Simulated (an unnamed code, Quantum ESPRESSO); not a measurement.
# Gate doping of 1T-GeCl2, 1 layer, part 3 of 7

How rigid are the bands of 1T-GeCl2, 1 layer under field-effect doping?

Quantum ESPRESSO 7.5; plane-wave DFT, LDA, GBRV ultrasoft pseudopotentials; geometry by the unnamed code with PAW datasets.

So far. Step 3 (SCF with pw.x: neutral sheet, no gate): The run needed 13 iterations to bring the estimated error under 1e-07 Ry.

## (6) Bands along a path: neutral sheet, no gate

A bands run reads the converged density and follows the path given under K_POINTS.

Contents of g0.bands.in:

```
&control
  prefix = 'g0.bands'
  outdir = './out'
  pseudo_dir = './pseudo'
  calculation = 'bands'
  tefield = .true.
  dipfield = .true.
/
&system
  ibrav = 0
  nat = 3
  ntyp = 2
  ecutwfc = 40
  ecutrho = 200
  occupations = 'smearing'
  smearing = 'fd'
  degauss = 0.004
  edir = 3
  emaxpos = 0.223885
  eopreg = 0.01
  eamp = 0.0
  nbnd = 20
/
&electrons
  conv_thr = 1e-07
  mixing_beta = 0.4
  electron_maxstep = 120
  mixing_mode = 'local-TF'
/
ATOMIC_SPECIES
  Cl  35.4500  cl_lda_v1.4.uspp.F.UPF
  Ge  72.6300  ge_lda_v1.4.uspp.F.UPF
CELL_PARAMETERS angstrom
  3.93844603815693 0.00000000000000 0.00000000000000
  -1.96922301907847 3.41079432047808 -0.00000000000000
  0.00000000000000 0.00000000000000 24.58830051540000
ATOMIC_POSITIONS crystal
  Cl  0.666666666667 0.333333333333 0.440253082056
  Ge  0.000000000000 -0.000000000000 0.500000056772
  Cl  0.333333333333 0.666666666667 0.559746861172
K_POINTS crystal_b
4
  0.0000000000 0.0000000000 0.0000000000 14
  0.5000000000 0.0000000000 0.0000000000 14
  0.3333333333 0.3333333333 0.0000000000 14
  0.0000000000 0.0000000000 0.0000000000 1
```

The run is started by

```
$ cp -r out/g0.save out/g0.bands.save
$ cp out/g0.xml out/g0.bands.xml
$ OMP_NUM_THREADS=1 mpirun -n 4 pw.x -nk 4 -in g0.bands.in > g0.bands.out
```

Log:

```text
[banner, memory and clock lines left out]
Program PWSCF v.7.5 starts

          URL

     Presently no symmetry can be used with electric field

     Atomic positions and unit cell read from directory:
     ./out/g0.bands.save/

     G-vector sticks info

     bravais-lattice index     =            0
     lattice parameter (alat)  =       7.4426  a.u.
     unit-cell volume          =    2228.9768 (a.u.)^3
     number of atoms/cell      =            3
     number of atomic types    =            2
     number of electrons       =        28.00
     number of Kohn-Sham states=           20
     kinetic-energy cutoff     =      40.0000  Ry
     charge density cutoff     =     200.0000  Ry
     Exchange-correlation=  SLA  PZ   NOGX NOGC
                           (   1   1   0   0   0   0   0)

     celldm(1)=   7.442584  celldm(2)=   0.000000  celldm(3)=   0.000000
     celldm(4)=   0.000000  celldm(5)=   0.000000  celldm(6)=   0.000000

     crystal axes: (cart. coord. in units of alat)
               a(1) = (   1.000000   0.000000   0.000000 )
               a(2) = (  -0.500000   0.866025  -0.000000 )
               a(3) = (   0.000000   0.000000   6.243148 )

     reciprocal axes: (cart. coord. in units 2 pi/alat)
               b(1) = (  1.000000  0.577350 -0.000000 )
               b(2) = (  0.000000  1.154701  0.000000 )
               b(3) = ( -0.000000  0.000000  0.160176 )

     PseudoPot. # 1 for Cl read from file:
     ./pseudo/cl_lda_v1.4.uspp.F.UPF
     Pseudo is Ultrasoft + core correction, Zval =  7.0
     Generated by new atomic code, or converted to UPF format
     Using radial grid of  909 points,  6 beta functions with:
                l(1) =   0
                l(2) =   0
                l(3) =   1
                l(4) =   1
                l(5) =   2
                l(6) =   2
     Q(r) pseudized with  8 coefficients,  rinner =    1.300   1.300   1.300
                                                       1.300   1.300

     PseudoPot. # 2 for Ge read from file:
     ./pseudo/ge_lda_v1.4.uspp.F.UPF
     Pseudo is Ultrasoft + core correction, Zval = 14.0
     Generated by new atomic code, or converted to UPF format
     Using radial grid of  873 points,  6 beta functions with:
                l(1) =   0
                l(2) =   0
                l(3) =   1
                l(4) =   1
                l(5) =   2
                l(6) =   2
     Q(r) pseudized with  8 coefficients,  rinner =    1.400   1.400   1.400
                                                       1.400   1.400

     atomic species   valence    mass     pseudopotential
     Cl                7.00    35.45000     Cl( 1.00)
     Ge               14.00    72.63000     Ge( 1.00)

     No symmetry found

   Cartesian axes

     site n.     atom                  positions (alat units)
         1        Cl     tau(   1) = (   0.5000000   0.2886751   2.7485650  )
         2        Ge     tau(   2) = (   0.0000000   0.0000000   3.1215742  )
         3        Cl     tau(   3) = (  -0.0000000   0.5773503   3.4945824  )

     number of k points=    43  Fermi-Dirac smearing, width (Ry)=  0.0040
                       cart. coord. in units 2pi/alat
        k(    1) = (   0.0000000   0.0000000   0.0000000), wk =   0.0465116
        k(    2) = (   0.0357143   0.0206197   0.0000000), wk =   0.0465116
        k(    3) = (   0.0714286   0.0412393   0.0000000), wk =   0.0465116
        k(    4) = (   0.1071429   0.0618590   0.0000000), wk =   0.0465116
        k(    5) = (   0.1428571   0.0824786   0.0000000), wk =   0.0465116
        k(    6) = (   0.1785714   0.1030983   0.0000000), wk =   0.0465116
        k(    7) = (   0.2142857   0.1237179   0.0000000), wk =   0.0465116
        k(    8) = (   0.2500000   0.1443376   0.0000000), wk =   0.0465116
        k(    9) = (   0.2857143   0.1649572   0.0000000), wk =   0.0465116
        k(   10) = (   0.3214286   0.1855769   0.0000000), wk =   0.0465116
        k(   11) = (   0.3571429   0.2061965   0.0000000), wk =   0.0465116
        k(   12) = (   0.3928571   0.2268162   0.0000000), wk =   0.0465116
        k(   13) = (   0.4285714   0.2474358   0.0000000), wk =   0.0465116
        k(   14) = (   0.4642857   0.2680555   0.0000000), wk =   0.0465116
        k(   15) = (   0.5000000   0.2886751   0.0000000), wk =   0.0465116
        k(   16) = (   0.4880952   0.3092948   0.0000000), wk =   0.0465116
        k(   17) = (   0.4761905   0.3299144   0.0000000), wk =   0.0465116
        k(   18) = (   0.4642857   0.3505341   0.0000000), wk =   0.0465116
        k(   19) = (   0.4523810   0.3711537   0.0000000), wk =   0.0465116
        k(   20) = (   0.4404762   0.3917734   0.0000000), wk =   0.0465116
        k(   21) = (   0.4285714   0.4123930   0.0000000), wk =   0.0465116
        k(   22) = (   0.4166667   0.4330127   0.0000000), wk =   0.0465116
        k(   23) = (   0.4047619   0.4536324   0.0000000), wk =   0.0465116
        k(   24) = (   0.3928571   0.4742520   0.0000000), wk =   0.0465116
        k(   25) = (   0.3809524   0.4948717   0.0000000), wk =   0.0465116
        k(   26) = (   0.3690476   0.5154913   0.0000000), wk =   0.0465116
        k(   27) = (   0.3571429   0.5361110   0.0000000), wk =   0.0465116
        k(   28) = (   0.3452381   0.5567306   0.0000000), wk =   0.0465116
        k(   29) = (   0.3333333   0.5773503   0.0000000), wk =   0.0465116
        k(   30) = (   0.3095238   0.5361110   0.0000000), wk =   0.0465116
        k(   31) = (   0.2857143   0.4948717   0.0000000), wk =   0.0465116
        k(   32) = (   0.2619048   0.4536324   0.0000000), wk =   0.0465116
        k(   33) = (   0.2380952   0.4123930   0.0000000), wk =   0.0465116
        k(   34) = (   0.2142857   0.3711537   0.0000000), wk =   0.0465116
        k(   35) = (   0.1904762   0.3299144   0.0000000), wk =   0.0465116
        k(   36) = (   0.1666667   0.2886751   0.0000000), wk =   0.0465116
        k(   37) = (   0.1428571   0.2474358   0.0000000), wk =   0.0465116
        k(   38) = (   0.1190476   0.2061965   0.0000000), wk =   0.0465116
        k(   39) = (   0.0952381   0.1649572   0.0000000), wk =   0.0465116
        k(   40) = (   0.0714286   0.1237179   0.0000000), wk =   0.0465116
        k(   41) = (   0.0476190   0.0824786   0.0000000), wk =   0.0465116
        k(   42) = (   0.0238095   0.0412393   0.0000000), wk =   0.0465116
        k(   43) = (   0.0000000   0.0000000   0.0000000), wk =   0.0465116

     Dense  grid:   106397 G-vectors     FFT dimensions: (  36,  36, 216)

     Smooth grid:    75937 G-vectors     FFT dimensions: (  30,  30, 192)

     The potential is recalculated from file :
     ./out/g0.bands.save/charge-density

[...]
-28.8041 -28.7977 -28.7955 -28.7912 -28.7873 -18.8142 -18.5420 -11.9658
    -8.6951  -7.5912  -7.3829  -6.5141  -6.5080  -5.3653  -1.4409  -0.2216
     0.0372   2.2099   3.3838   3.6891

          k = 0.4286 0.2474 0.0000 (  9493 PWs)   bands (ev):

   -28.8045 -28.7977 -28.7955 -28.7911 -28.7870 -18.7621 -18.5447 -12.0273
    -8.7762  -7.6323  -7.3854  -6.5259  -6.5155  -5.4245  -1.4176  -0.1893
     0.1011   2.1403   3.6928   3.9181

          k = 0.4643 0.2681 0.0000 (  9475 PWs)   bands (ev):

   -28.8048 -28.7977 -28.7955 -28.7910 -28.7868 -18.7252 -18.5506 -12.0663
    -8.8254  -7.6573  -7.3835  -6.5334  -6.5214  -5.4629  -1.4042  -0.1703
     0.1368   2.0974   3.9928   4.0934

          k = 0.5000 0.2887 0.0000 (  9484 PWs)   bands (ev):

   -28.8048 -28.7977 -28.7955 -28.7909 -28.7867 -18.7113 -18.5539 -12.0797
    -8.8418  -7.6657  -7.3823  -6.5359  -6.5236  -5.4762  -1.3999  -0.1640
     0.1483   2.0830   4.1555   4.1634

          k = 0.4881 0.3093 0.0000 (  9474 PWs)   bands (ev):

   -28.8048 -28.7978 -28.7955 -28.7909 -28.7867 -18.7103 -18.5537 -12.0799
    -8.8389  -7.6794  -7.3859  -6.5409  -6.5218  -5.4653  -1.3866  -0.1681
     0.1473   2.0936   4.1553   4.1651

          k = 0.4762 0.3299 0.0000 (  9480 PWs)   bands (ev):

   -28.8047 -28.7978 -28.7954 -28.7909 -28.7868 -18.7075 -18.5530 -12.0804
    -8.8300  -7.7187  -7.3969  -6.5548  -6.5170  -5.4338  -1.3473  -0.1799
     0.1442   2.1255   4.1543   4.1702

          k = 0.4643 0.3505 0.0000 (  9486 PWs)   bands (ev):

   -28.8046 -28.7980 -28.7953 -28.7909 -28.7869 -18.7029 -18.5520 -12.0814
    -8.8153  -7.7789  -7.4162  -6.5755  -6.5106  -5.3853  -1.2843  -0.1981
     0.1389   2.1787   4.1513   4.1784

          k = 0.4524 0.3712 0.0000 (  9472 PWs)   bands (ev):

   -28.8044 -28.7981 -28.7952 -28.7909 -28.7870 -18.6966 -18.5508 -12.0828
    -8.7950  -7.8537  -7.4448  -6.5996  -6.5044  -5.3249  -1.2008  -0.2209
     0.1315   2.2532   4.1450   4.1892

          k = 0.4405 0.3918 0.0000 (  9458 PWs)   bands (ev):

   -28.8042 -28.7984 -28.7950 -28.7909 -28.7872 -18.6887 -18.5496 -12.0849
    -8.7693  -7.9371  -7.4837  -6.6232  -6.4995  -5.2580  -1.1012  -0.2462
     0.1219   2.3489   4.1338   4.2016

          k = 0.4286 0.4124 0.0000 (  9448 PWs)   bands (ev):

   -28.8040 -28.7986 -28.7949 -28.7909 -28.7874 -18.6793 -18.5485 -12.0876
    -8.7384  -8.0234  -7.5331  -6.6430  -6.4967  -5.1899  -0.9903  -0.2716
     0.1100   2.4654   4.1165   4.2139

          k = 0.4167 0.4330 0.0000 (  9468 PWs)   bands (ev):

   -28.8037 -28.7989 -28.7947 -28.7908 -28.7876 -18.6687 -18.5478 -12.0910
    -8.7028  -8.1083  -7.5921  -6.6567  -6.4965  -5.1252  -0.8736  -0.2951
     0.0959   2.6019   4.0922   4.2236

          k = 0.4048 0.4536 0.0000 (  9476 PWs)   bands (ev):

   -28.8034 -28.7992 -28.7945 -28.7907 -28.7878 -18.6571 -18.5477 -12.0950
    -8.6633  -8.1879  -7.6587  -6.6631  -6.4991  -5.0671  -0.7565  -0.3151
     0.0799   2.7572   4.0609   4.2264

          k = 0.3929 0.4743 0.0000 (  9466 PWs)   bands (ev):

   -28.8030 -28.7996 -28.7943 -28.7906 -28.7881 -18.6446 -18.5487 -12.0996
    -8.6207  -8.2597  -7.7297  -6.6623  -6.5047  -5.0180  -0.6449  -0.3306
     0.0625   2.9286   4.0231   4.2173

          k = 0.3810 0.4949 0.0000 (  9480 PWs)   bands (ev):

   -28.8027 -28.7999 -28.7942 -28.7904 -28.7884 -18.6316 -18.5510 -12.1045
    -8.5764  -8.3214  -7.8010  -6.6550  -6.5135  -4.9790  -0.5442  -0.3413
     0.0448   3.1120   3.9807   4.1923

          k = 0.3690 0.5155 0.0000 (  9482 PWs)   bands (ev):

   -28.8024 -28.8003 -28.7940 -28.7903 -28.7887 -18.6183 -18.5549 -12.1093
    -8.5328  -8.3718  -7.8677  -6.6421  -6.5256  -4.9505  -0.4601  -0.3475
     0.0283   3.2999   3.9370   4.1508

          k = 0.3571 0.5361 0.0000 (  9480 PWs)   bands (ev):

   -28.8020 -28.8006 -28.7939 -28.7900 -28.7889 -18.6051 -18.5608 -12.1136
    -8.4935  -8.4099  -7.9240  -6.6249  -6.5411  -4.9317  -0.3977  -0.3499
     0.0154   3.4780   3.8998   4.0953

          k = 0.3452 0.5567 0.0000 (  9464 PWs)   bands (ev):

   -28.8017 -28.8010 -28.7939 -28.7898 -28.7892 -18.5921 -18.5689 -12.1166
    -8.4635  -8.4353  -7.9626  -6.6044  -6.5599  -4.9215  -0.3607  -0.3500
     0.0079   3.6133   3.8923   4.0280

          k = 0.3333 0.5774 0.0000 (  9474 PWs)   bands (ev):

   -28.8013 -28.8013 -28.7939 -28.7895 -28.7895 -18.5808 -18.5785 -12.1178
    -8.4486  -8.4480  -7.9765  -6.5822  -6.5815  -4.9185  -0.3494  -0.3493
     0.0060   3.6567   3.9493   3.9508

          k = 0.3095 0.5361 0.0000 (  9484 PWs)   bands (ev):

   -28.8019 -28.8007 -28.7939 -28.7900 -28.7890 -18.6095 -18.5576 -12.1116
    -8.4627  -8.4385  -7.9247  -6.6332  -6.5339  -4.9273  -0.3870  -0.3524
     0.0058   3.5960   3.7636   4.0890

          k = 0.2857 0.4949 0.0000 (  9498 PWs)   bands (ev):

   -28.8024 -28.8001 -28.7941 -28.7905 -28.7885 -18.6515 -18.5409 -12.0894
    -8.4964  -8.3875  -7.8022  -6.6894  -6.4878  -4.9463  -0.4721  -0.3721
    -0.0086   3.5092   3.5482   4.0980

          k = 0.2619 0.4536 0.0000 (  9482 PWs)   bands (ev):

   -28.8027 -28.7996 -28.7943 -28.7910 -28.7882 -18.7057 -18.5311 -12.0474
    -8.5070  -8.3054  -7.6487  -6.7414  -6.4487  -4.9667  -0.5819  -0.4183
    -0.0403   3.3312   3.4240   4.0290

          k = 0.2381 0.4124 0.0000 (  9499 PWs)   bands (ev):

   -28.8027 -28.7992 -28.7946 -28.7913 -28.7880 -18.7707 -18.5289 -11.9842
    -8.4762  -8.2037  -7.4835  -6.7785  -6.4205  -4.9834  -0.7078  -0.4955
    -0.0835   3.1406   3.3303   3.7780

          k = 0.2143 0.3712 0.0000 (  9519 PWs)   bands (ev):

   -28.8026 -28.7988 -28.7949 -28.7916 -28.7881 -18.8444 -18.5344 -11.9016
    -8.3974  -8.0925  -7.3168  -6.7914  -6.4053  -4.9943  -0.8466  -0.6017
    -0.1355   2.9941   3.2059   3.4378

          k = 0.1905 0.3299 0.0000 (  9537 PWs)   bands (ev):

   -28.8022 -28.7985 -28.7952 -28.7917 -28.7885 -18.9234 -18.5469 -11.8047
    -8.2697  -7.9773  -7.1558  -6.7762  -6.4032  -5.0005  -0.9984  -0.7283
    -0.2009   2.8829   3.0356   3.1528

          k = 0.1667 0.2887 0.0000 (  9543 PWs)   bands (ev):

   -28.8017 -28.7983 -28.7956 -28.7918 -28.7889 -19.0042 -18.5650 -11.7004
    -8.0962  -7.8562  -7.0062  -6.7366  -6.4127  -5.0062  -1.1651  -0.8608
    -0.2883   2.7168   2.8288   3.0366

          k = 0.1429 0.2474 0.0000 (  9547 PWs)   bands (ev):

   -28.8011 -28.7981 -28.7960 -28.7919 -28.7895 -19.0829 -18.5869 -11.5969
    -7.8828  -7.7215  -6.8725  -6.6836  -6.4311  -5.0202  -1.3506  -0.9807
    -0.4039   2.5035   2.6088   3.0764

          k = 0.1190 0.2062 0.0000 (  9561 PWs)   bands (ev):

   -28.8004 -28.7981 -28.7964 -28.7918 -28.7901 -19.1559 -18.6103 -11.5017
    -7.6394  -7.5641  -6.7582  -6.6291  -6.4548  -5.0558  -1.5595  -1.0681
    -0.5420   2.3191   2.3954   2.8489

          k = 0.0952 0.1650 0.0000 (  9587 PWs)   bands (ev):

   -28.7997 -28.7980 -28.7968 -28.7918 -28.7906 -19.2202 -18.6332 -11.4208
    -7.3801  -7.3790  -6.6662  -6.5826  -6.4795  -5.1271  -1.7915  -1.1082
    -0.6847   2.1753   2.2000   2.6536

          k = 0.0714 0.1237 0.0000 (  9575 PWs)   bands (ev):

   -28.7991 -28.7981 -28.7971 -28.7918 -28.7911 -19.2730 -18.6534 -11.3575
    -7.1705  -7.1231  -6.5999  -6.5493  -6.5005  -5.2404  -2.0338  -1.0981
    -0.8106   2.0291   2.0683   2.4938

          k = 0.0476 0.0825 0.0000 (  9549 PWs)   bands (ev):

   -28.7986 -28.7981 -28.7974 -28.7917 -28.7914 -19.3122 -18.6691 -11.3130
    -6.9525  -6.8950  -6.5652  -6.5324  -6.5112  -5.3848  -2.2559  -1.0531
    -0.9055   1.8901   1.9933   2.3740

          k = 0.0238 0.0412 0.0000 (  9539 PWs)   bands (ev):

   -28.7983 -28.7982 -28.7976 -28.7917 -28.7916 -19.3363 -18.6791 -11.2868
    -6.7574  -6.7256  -6.5601  -6.5381  -6.5145  -5.5219  -2.4156  -1.0038
    -0.9633   1.7952   1.9485   2.2995

          k = 0.0000 0.0000 0.0000 (  9567 PWs)   bands (ev):

   -28.7982 -28.7982 -28.7977 -28.7916 -28.7916 -19.3444 -18.6826 -11.2782
    -6.6547  -6.6547  -6.5630  -6.5630  -6.5211  -5.5829  -2.4742  -0.9826
    -0.9826   1.7610   1.9335   2.2742

     XML data file, pseudopotentials, collected wavefunctions

[key lines of the parts left out:]
Dipole field          0.0000 Ry au,
```

Band numbers count within the set of bands kept for display. The electronic bands at the labelled points (eV, zero at the highest filled level of the SCF mesh; v1 is the highest filled band, c1 the lowest empty one):

| point | v4 | v3 | v2 | v1 | c1 | c2 | c3 | c4 |
| --- | --- | --- | --- | --- | --- | --- | --- | --- |
| Γ | -1.64 | -1.64 | -1.60 | -0.66 | 2.44 | 3.94 | 3.94 | 6.68 |
| M | -2.46 | -1.62 | -1.61 | -0.56 | 3.52 | 4.75 | 5.07 | 7.00 |
| K | -3.06 | -1.66 | -1.66 | 0.00 | 4.57 | 4.57 | 4.92 | 8.57 |
| Γ | -1.64 | -1.64 | -1.60 | -0.66 | 2.44 | 3.94 | 3.94 | 6.68 |

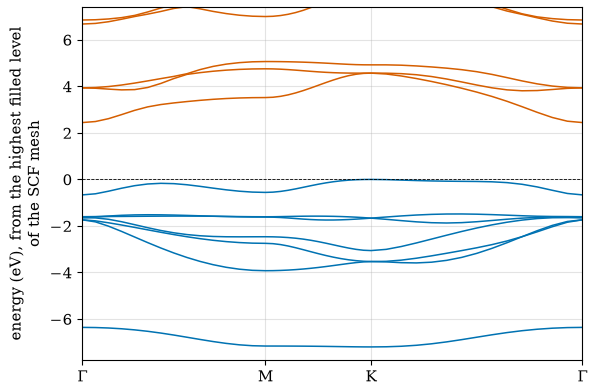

Electronic bands along the path; lines of filled and empty bands in two colours.

Along this path the valence top lies at K and the conduction bottom at Γ.

(Continued in part 4 of 7.)

[Logs are printed without paths, hosts, clocks, repeated set-up lines and the standing remarks that a program may print on its own settings, such as how far it seeks lower states.]

[Hosts, paths, dates, database ids (printed as entryN), source tags and the programs' standing remarks are cut or masked in the printed files.]

[Maps of the electrostatic potential energy from the unnamed code leave out the sawtooth potential of an applied field or a dipole correction, so their vacuum need not be flat; planar profiles and work functions include it.]
